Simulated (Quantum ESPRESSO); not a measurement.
## Geometry relaxation, with input and output: SrTiO3 (part 3 of 3)

Continued. System: SrTiO3 (P4mm, 5 atoms in the cell). Method: Kohn-Sham DFT of a periodic cell, LDA, PseudoDojo 0.4.1 SR LDA standard, no spin polarisation (Quantum ESPRESSO 7.5); cutoff 1142.88 eV, 6×6×6 k-mesh, Gaussian smearing of 0.02 eV. 

Geometry of the input (Å; fractional positions):
```
3.8283  0.0000  0.0000
0.0000  3.8283  0.0000
0.0000  0.0000  3.9152
Sr 0.0000  0.0000  0.0000
Ti 0.5000  0.5000  0.5200
O  0.5000  0.5000  0.9820
O  0.5000  0.0000  0.4880
O  0.0000  0.5000  0.4880
```

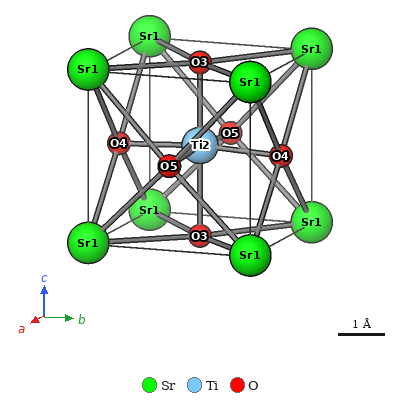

Fig. 1: The geometry at step 6 of the log (ball-and-stick view of the cell of the calculation, seen slightly off an axis; atoms are numbered from 1 in the order of the input).

## Output, continued
```
          k = 0.1667 0.1667-0.4889 (  5046 PWs)   bands (ev):

   -45.3662 -22.2327 -22.0258 -22.0250 -22.0047  -6.9921  -5.8437  -5.8271
    -4.2784  -3.8911  -3.7008   5.7910   6.3408   6.8517   6.9466   7.3023
     8.3067   8.8889   9.1057   9.1455  13.2646  14.1915  14.2013  16.2884
    17.7510  17.9468  18.1567  19.1185

          k = 0.1667 0.3333 0.0000 (  5038 PWs)   bands (ev):

   -45.3667 -22.2387 -22.0352 -22.0054 -21.9928  -7.0599  -5.9270  -5.8084
    -4.1965  -4.0493  -3.7155   6.0784   6.7409   7.1510   7.2283   7.7351
     8.1988   8.7632   9.1635   9.3143  12.8886  13.8082  13.8840  15.4207
    17.2658  17.3840  17.5330  18.6377

          k = 0.1667 0.3333 0.1630 (  5036 PWs)   bands (ev):

   -45.3663 -22.2249 -22.0405 -22.0244 -21.9942  -6.9318  -5.9025  -5.8627
    -4.2304  -4.0000  -3.7300   6.0061   6.5809   7.0032   7.1520   7.2861
     8.1541   9.0267   9.1105   9.2013  13.2201  13.8899  13.9267  16.1282
    17.3814  17.5945  17.7286  18.4013

          k = 0.1667 0.3333 0.3259 (  5043 PWs)   bands (ev):

   -45.3655 -22.1958 -22.0676 -22.0306 -22.0134  -6.6773  -6.0126  -5.7910
    -4.2515  -3.9604  -3.7476   5.8113   6.2009   6.5248   6.8340   7.0746
     7.8007   9.0007   9.1250   9.6673  13.8858  14.0114  14.2240  16.7856
    17.9785  18.0217  18.2915  18.6119

          k = 0.1667 0.3333-0.4889 (  5044 PWs)   bands (ev):

   -45.3651 -22.1819 -22.0727 -22.0411 -22.0232  -6.5740  -5.9890  -5.8025
    -4.2829  -3.8689  -3.8033   5.7471   5.7905   6.3194   6.7690   6.9809
     7.8128   9.0068   9.0845   9.8272  14.0290  14.2669  14.4738  16.8545
    18.2225  18.4368  18.5383  18.9227

          k = 0.1667-0.5000 0.0000 (  5020 PWs)   bands (ev):

   -45.3661 -22.2525 -22.0255 -22.0038 -22.0036  -7.1316  -5.8468  -5.7184
    -4.1924  -4.0207  -3.6100   5.6859   6.4549   7.0684   7.1841   7.4883
     8.0368   8.6833   9.0541   9.2370  12.9301  14.2885  14.3154  15.4195
    17.6685  17.8848  18.1901  18.7380

          k = 0.1667-0.5000 0.1630 (  5030 PWs)   bands (ev):

   -45.3658 -22.2337 -22.0252 -22.0219 -22.0171  -6.9759  -5.8075  -5.7851
    -4.2822  -3.9077  -3.6929   5.6739   6.3249   6.8856   6.8869   7.1983
     8.2371   8.8805   9.0412   9.0979  13.2676  14.3315  14.3462  16.1103
    17.7942  18.0929  18.2001  18.9575

          k = 0.1667-0.5000 0.3259 (  5044 PWs)   bands (ev):

   -45.3650 -22.1849 -22.0592 -22.0550 -22.0229  -6.5881  -5.9283  -5.8180
    -4.2841  -3.8500  -3.8216   5.6394   5.8117   6.3372   6.8025   6.9139
     7.8196   9.0107   9.0584   9.7849  13.9432  14.4009  14.5421  16.8152
    18.2416  18.4439  18.4938  18.7569

          k = 0.1667-0.5000-0.4889 (  5056 PWs)   bands (ev):

   -45.3646 -22.1386 -22.0959 -22.0773 -22.0221  -6.2423  -6.0021  -5.9915
    -4.2394  -3.8648  -3.8554   5.5655   5.5920   5.9563   6.8073   6.8199
     7.7567   9.0553   9.1064  10.0590  14.2968  14.4312  14.7193  16.8930
    18.0039  18.8162  18.8190  19.0617

          k = 0.3333 0.3333 0.0000 (  5043 PWs)   bands (ev):

   -45.3656 -22.2071 -22.0739 -22.0186 -22.0026  -6.7801  -6.0736  -5.7703
    -4.1639  -3.8769  -3.7633   5.7509   6.2045   6.2890   7.1177   7.4124
     8.2393   8.6706   8.8452   9.7588  13.7448  13.9046  14.2657  15.6805
    17.9208  18.2851  18.6720  18.7123

          k = 0.3333 0.3333 0.1630 (  5031 PWs)   bands (ev):

   -45.3652 -22.1944 -22.0729 -22.0333 -22.0133  -6.6414  -5.9902  -5.7587
    -4.2503  -3.9997  -3.7654   5.7788   6.2796   6.2868   6.8342   7.0832
     7.7782   8.9606   9.0976   9.7594  13.9206  14.0210  14.3190  16.5029
    18.0207  18.2507  18.4829  18.4881

          k = 0.3333 0.3333 0.3259 (  5030 PWs)   bands (ev):

   -45.3644 -22.1657 -22.0709 -22.0633 -22.0370  -6.3431  -5.7855  -5.7798
    -4.2823  -4.2683  -3.8795   5.8189   6.2713   6.2956   6.5149   6.7163
     6.7167   9.4789   9.5665   9.8262  14.3278  14.3587  14.4358  17.6816
    17.9812  18.0452  18.4179  18.4708

          k = 0.3333 0.3333-0.4889 (  5032 PWs)   bands (ev):

   -45.3641 -22.1496 -22.0706 -22.0699 -22.0583  -6.1714  -5.8236  -5.6491
    -4.4572  -4.1733  -4.0165   5.7633   5.9990   6.2523   6.3689   6.6004
     6.6577   9.6556   9.6883   9.9254  14.4793  14.5936  14.6070  17.7204
    17.7825  18.2460  18.4394  18.7413

          k = 0.3333-0.5000 0.0000 (  5046 PWs)   bands (ev):

   -45.3651 -22.1950 -22.0730 -22.0472 -22.0018  -6.6893  -5.9828  -5.8573
    -4.1512  -3.8318  -3.7332   5.5615   5.6450   6.2122   7.1166   7.2096
     8.4180   8.4849   8.7542   9.9040  13.8368  14.3048  14.5643  15.7036
    18.4127  18.5590  18.7444  19.3625

          k = 0.3333-0.5000 0.1630 (  5016 PWs)   bands (ev):

   -45.3647 -22.1827 -22.0720 -22.0537 -22.0202  -6.5371  -5.9242  -5.7673
    -4.2946  -3.8732  -3.8670   5.6462   5.7324   6.2168   6.8245   6.9103
     7.8012   8.9881   9.0172   9.9120  14.0082  14.4005  14.6148  16.5159
    18.4254  18.4864  18.6953  18.8508

          k = 0.3333-0.5000 0.3259 (  5012 PWs)   bands (ev):

   -45.3639 -22.1519 -22.0730 -22.0701 -22.0565  -6.1686  -5.8018  -5.6215
    -4.4718  -4.1391  -4.0655   5.6348   6.0480   6.2116   6.4086   6.4421
     6.8143   9.5532   9.7272   9.9581  14.4088  14.6583  14.7227  17.5565
    17.9761  18.0351  18.4241  18.8980

          k = 0.3333-0.5000-0.4889 (  5008 PWs)   bands (ev):

   -45.3635 -22.1258 -22.0934 -22.0749 -22.0688  -5.8578  -5.7408  -5.6692
    -4.4830  -4.2663  -4.2365   5.5657   5.9647   6.1257   6.2535   6.3945
     6.6297   9.8008   9.8981  10.1062  14.6592  14.7754  14.8500  17.2911
    17.8113  17.9004  18.5841  19.0919

          k =-0.5000-0.5000 0.0000 (  5044 PWs)   bands (ev):

   -45.3645 -22.1388 -22.0964 -22.0964 -22.0008  -6.2535  -6.0995  -6.0995
    -4.1277  -3.7533  -3.7533   5.2377   5.5162   5.8236   7.0750   7.0750
     8.4760   8.6097   8.6097  10.1631  14.3106  14.3106  14.7876  15.7237
    18.3264  18.7032  19.2207  19.8787

          k =-0.5000-0.5000 0.1630 (  5020 PWs)   bands (ev):

   -45.3641 -22.1339 -22.0954 -22.0954 -22.0191  -6.0864  -5.9998  -5.9998
    -4.2370  -3.9132  -3.9132   5.4882   5.5253   5.8277   6.8258   6.8258
     7.7158   9.0565   9.0565  10.1831  14.4298  14.4298  14.8434  16.5153
    18.1777  18.9164  19.0261  19.2193

          k =-0.5000-0.5000 0.3259 (  5028 PWs)   bands (ev):

   -45.3634 -22.1241 -22.0932 -22.0932 -22.0553  -5.7426  -5.7426  -5.7295
    -4.4440  -4.2877  -4.2877   5.5174   5.8358   5.9904   6.4843   6.5117
     6.5117   9.7885   9.7885  10.2237  14.7199  14.7199  14.9568  17.2964
    17.8037  17.8037  18.4777  19.2165

          k =-0.5000-0.5000-0.4889 (  4968 PWs)   bands (ev):

   -45.3630 -22.1193 -22.0922 -22.0922 -22.0733  -5.5509  -5.5509  -5.5375
    -4.5424  -4.5366  -4.5366   5.4459   5.8399   6.0069   6.2432   6.3955
     6.3955  10.1283  10.1283  10.2443  14.9133  14.9133  15.0146  17.2454
    17.2454  17.2547  19.0131  19.2151

     the Fermi energy is    11.9719 ev

!    total energy              =    -287.02166652 Ry
     estimated scf accuracy    <          4.8E-13 Ry
     smearing contrib. (-TS)   =      -0.00000000 Ry
     internal energy E=F+TS    =    -287.02166652 Ry

     The total energy is F=E-TS. E is the sum of the following terms:
     one-electron contribution =     -72.12917378 Ry
     hartree contribution      =      59.11134542 Ry
     xc contribution           =     -58.98925549 Ry
     ewald contribution        =    -215.01458266 Ry

     convergence has been achieved in   8 iterations

     Forces acting on atoms (cartesian axes, Ry/au):

     atom    1 type  1   force =     0.00000000    0.00000000    0.00000419
     atom    2 type  2   force =     0.00000000    0.00000000   -0.00016256
     atom    3 type  3   force =     0.00000000    0.00000000    0.00034670
     atom    4 type  3   force =     0.00000000    0.00000000   -0.00009416
     atom    5 type  3   force =     0.00000000    0.00000000   -0.00009416

     Total force =     0.000405     Total SCF correction =     0.000001
     Energy error            =      2.5E-06 Ry
     Gradient error          =      3.5E-04 Ry/Bohr

     bfgs converged in  12 scf cycles and  11 bfgs steps
     (criteria: energy <  1.0E-05 Ry, force <  4.0E-04 Ry/Bohr)

     End of BFGS Geometry Optimization

     Final energy             =    -287.0216665206 Ry

     File ./tmp/pwscf.bfgs deleted, as requested
Begin final coordinates

ATOMIC_POSITIONS (crystal)
Sr               0.0000000000        0.0000000000        0.0105245978
Ti               0.5000000000        0.5000000000        0.5120722343
O                0.5000000000        0.5000000000        0.9871972760
O                0.5000000000        0.0000000000        0.4841029459
O                0.0000000000        0.5000000000        0.4841029459
End final coordinates

=------------------------------------------------------------------------------=
   JOB DONE.
=------------------------------------------------------------------------------=
```

## Trajectory as extended XYZ (Å, eV, eV/Å), 12 frames, from step=0 to step=11
```
5
Lattice="3.8283 0.0000 0.0000 0.0000 3.8283 0.0000 0.0000 0.0000 3.9152" Properties=species:S:1:pos:R:3:forces:R:3 step=0 energy=-3905.10740
Sr    0.0000    0.0000    0.0000    0.0000   0.0000   0.2272
Ti    1.9141    1.9141    2.0359    0.0000   0.0000  -0.5669
O     1.9141    1.9141    3.8448    0.0000   0.0000   0.6271
O     1.9141    0.0000    1.9106    0.0000   0.0000  -0.1437
O     0.0000    1.9141    1.9106    0.0000   0.0000  -0.1437
5
Lattice="3.8283 0.0000 0.0000 0.0000 3.8283 0.0000 0.0000 0.0000 3.9152" Properties=species:S:1:pos:R:3:forces:R:3 step=1 energy=-3905.12007
Sr    0.0000    0.0000    0.0047    0.0000   0.0000   0.1861
Ti    1.9141    1.9141    2.0243    0.0000   0.0000  -0.3279
O     1.9141    1.9141    3.8577    0.0000   0.0000   0.2957
O     1.9141    0.0000    1.9077    0.0000   0.0000  -0.0770
O     0.0000    1.9141    1.9077    0.0000   0.0000  -0.0770
5
Lattice="3.8283 0.0000 0.0000 0.0000 3.8283 0.0000 0.0000 0.0000 3.9152" Properties=species:S:1:pos:R:3:forces:R:3 step=2 energy=-3905.12656
Sr    0.0000    0.0000    0.0127    0.0000   0.0000   0.1248
Ti    1.9141    1.9141    2.0101    0.0000   0.0000  -0.1181
O     1.9141    1.9141    3.8706    0.0000   0.0000   0.0055
O     1.9141    0.0000    1.9043    0.0000   0.0000  -0.0061
O     0.0000    1.9141    1.9043    0.0000   0.0000  -0.0061
5
Lattice="3.8283 0.0000 0.0000 0.0000 3.8283 0.0000 0.0000 0.0000 3.9152" Properties=species:S:1:pos:R:3:forces:R:3 step=3 energy=-3905.12755
Sr    0.0000    0.0000    0.0180    0.0000   0.0000   0.0868
Ti    1.9141    1.9141    2.0034    0.0000   0.0000  -0.0439
O     1.9141    1.9141    3.8738    0.0000   0.0000  -0.0646
O     1.9141    0.0000    1.9034    0.0000   0.0000   0.0109
O     0.0000    1.9141    1.9034    0.0000   0.0000   0.0109
5
Lattice="3.8283 0.0000 0.0000 0.0000 3.8283 0.0000 0.0000 0.0000 3.9152" Properties=species:S:1:pos:R:3:forces:R:3 step=4 energy=-3905.12798
Sr    0.0000    0.0000    0.0228    0.0000   0.0000   0.0534
Ti    1.9141    1.9141    1.9990    0.0000   0.0000   0.0009
O     1.9141    1.9141    3.8738    0.0000   0.0000  -0.0717
O     1.9141    0.0000    1.9032    0.0000   0.0000   0.0087
O     0.0000    1.9141    1.9032    0.0000   0.0000   0.0087
5
Lattice="3.8283 0.0000 0.0000 0.0000 3.8283 0.0000 0.0000 0.0000 3.9152" Properties=species:S:1:pos:R:3:forces:R:3 step=5 energy=-3905.12823
Sr    0.0000    0.0000    0.0272    0.0000   0.0000   0.0252
Ti    1.9141    1.9141    1.9964    0.0000   0.0000   0.0277
O     1.9141    1.9141    3.8718    0.0000   0.0000  -0.0437
O     1.9141    0.0000    1.9033    0.0000   0.0000  -0.0046
O     0.0000    1.9141    1.9033    0.0000   0.0000  -0.0046
5
Lattice="3.8283 0.0000 0.0000 0.0000 3.8283 0.0000 0.0000 0.0000 3.9152" Properties=species:S:1:pos:R:3:forces:R:3 step=6 energy=-3905.12834
Sr    0.0000    0.0000    0.0295    0.0000   0.0000   0.0139
Ti    1.9141    1.9141    1.9964    0.0000   0.0000   0.0311
O     1.9141    1.9141    3.8696    0.0000   0.0000  -0.0114
O     1.9141    0.0000    1.9032    0.0000   0.0000  -0.0168
O     0.0000    1.9141    1.9032    0.0000   0.0000  -0.0168
5
Lattice="3.8283 0.0000 0.0000 0.0000 3.8283 0.0000 0.0000 0.0000 3.9152" Properties=species:S:1:pos:R:3:forces:R:3 step=7 energy=-3905.12841
Sr    0.0000    0.0000    0.0310    0.0000   0.0000   0.0106
Ti    1.9141    1.9141    1.9976    0.0000   0.0000   0.0246
O     1.9141    1.9141    3.8679    0.0000   0.0000   0.0126
O     1.9141    0.0000    1.9027    0.0000   0.0000  -0.0239
O     0.0000    1.9141    1.9027    0.0000   0.0000  -0.0239
5
Lattice="3.8283 0.0000 0.0000 0.0000 3.8283 0.0000 0.0000 0.0000 3.9152" Properties=species:S:1:pos:R:3:forces:R:3 step=8 energy=-3905.12849
Sr    0.0000    0.0000    0.0333    0.0000   0.0000   0.0087
Ti    1.9141    1.9141    1.9997    0.0000   0.0000   0.0127
O     1.9141    1.9141    3.8661    0.0000   0.0000   0.0326
O     1.9141    0.0000    1.9014    0.0000   0.0000  -0.0270
O     0.0000    1.9141    1.9014    0.0000   0.0000  -0.0270
5
Lattice="3.8283 0.0000 0.0000 0.0000 3.8283 0.0000 0.0000 0.0000 3.9152" Properties=species:S:1:pos:R:3:forces:R:3 step=9 energy=-3905.12858
Sr    0.0000    0.0000    0.0357    0.0000   0.0000   0.0068
Ti    1.9141    1.9141    2.0018    0.0000   0.0000   0.0028
O     1.9141    1.9141    3.8651    0.0000   0.0000   0.0383
O     1.9141    0.0000    1.8997    0.0000   0.0000  -0.0239
O     0.0000    1.9141    1.8997    0.0000   0.0000  -0.0239
5
Lattice="3.8283 0.0000 0.0000 0.0000 3.8283 0.0000 0.0000 0.0000 3.9152" Properties=species:S:1:pos:R:3:forces:R:3 step=10 energy=-3905.12868
Sr    0.0000    0.0000    0.0394    0.0000   0.0000   0.0029
Ti    1.9141    1.9141    2.0042    0.0000   0.0000  -0.0061
O     1.9141    1.9141    3.8645    0.0000   0.0000   0.0291
O     1.9141    0.0000    1.8969    0.0000   0.0000  -0.0129
O     0.0000    1.9141    1.8969    0.0000   0.0000  -0.0129
5
Lattice="3.8283 0.0000 0.0000 0.0000 3.8283 0.0000 0.0000 0.0000 3.9152" Properties=species:S:1:pos:R:3:forces:R:3 step=11 energy=-3905.12871
Sr    0.0000    0.0000    0.0412    0.0000   0.0000   0.0001
Ti    1.9141    1.9141    2.0049    0.0000   0.0000  -0.0042
O     1.9141    1.9141    3.8651    0.0000   0.0000   0.0089
O     1.9141    0.0000    1.8954    0.0000   0.0000  -0.0024
O     0.0000    1.9141    1.8954    0.0000   0.0000  -0.0024
```

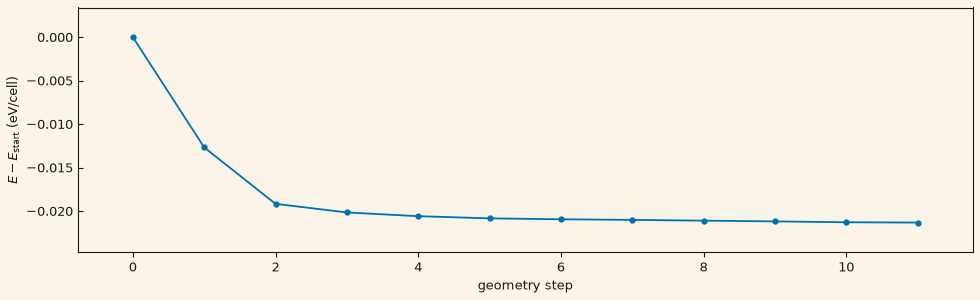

Fig. 2: Progress of the relaxation, step by step (steps are counted from 0).

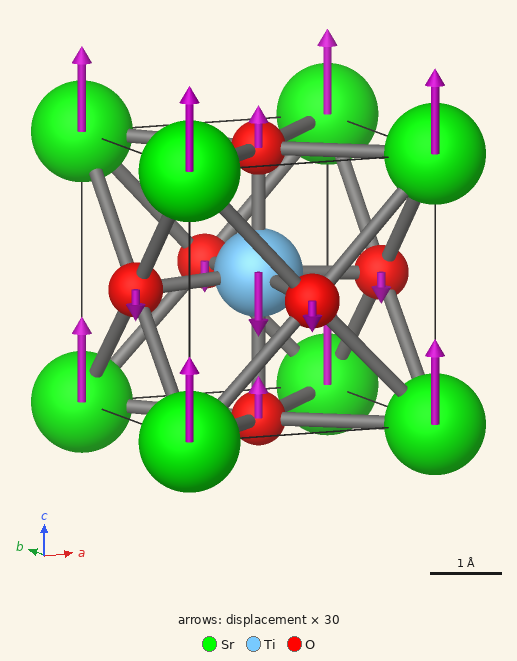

Fig. 3: The starting structure with the displacements as pink arrows, magnified 30 times (ball-and-stick view of the cell of the calculation, seen slightly off an axis). The atom that moves furthest is Sr1 (0.041 Å). By element the largest moves are Sr 0.041 Å, Ti 0.031 Å, O 0.020 Å. The cell stays as it was. Among the contacts that change: Ti2–O3 1.809 → 1.860 Å, Sr1–O4 2.772 → 2.813 Å. The space group stays P4mm (No. 99). The energy falls by 21.3 meV per cell of the calculation in 11 geometry steps. Largest force component: 0.63 eV/Å at the start, 0.0089 eV/Å at the end. (Atoms are counted from 1 in the order of the input.)

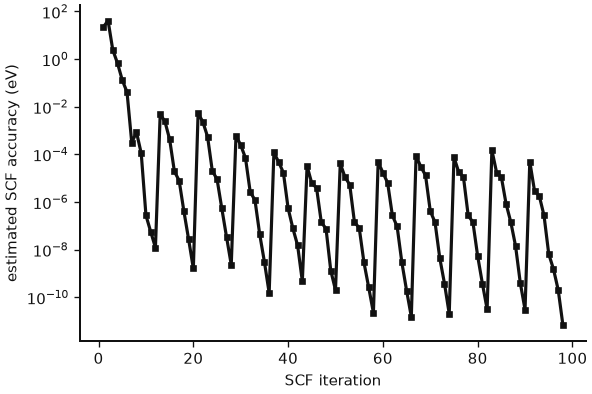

Fig. 4: Convergence of the self-consistent field: estimated SCF accuracy against the iteration. The field takes 98 iterations in all.

## Key numbers

- outcome: converged
- space group (tolerance 0.01 Å): P4mm (99)
- electrons treated: 40
- free energy: −3905.1287 eV
- Fermi energy: 11.972 eV
- gap on the k-point mesh: 1.90 eV
- final volume: 57.38 Å³
- largest force (length of the vector) at the end: 0.009 eV/Å
- final cell: a = 3.828 Å, b = 3.828 Å, c = 3.915 Å, α = 90.00°, β = 90.00°, γ = 90.00°
- wall time: 27 min
- peak memory: 0.15 GiB

Hardware used: one thread of AMD EPYC 7571. The host was shared with other jobs.
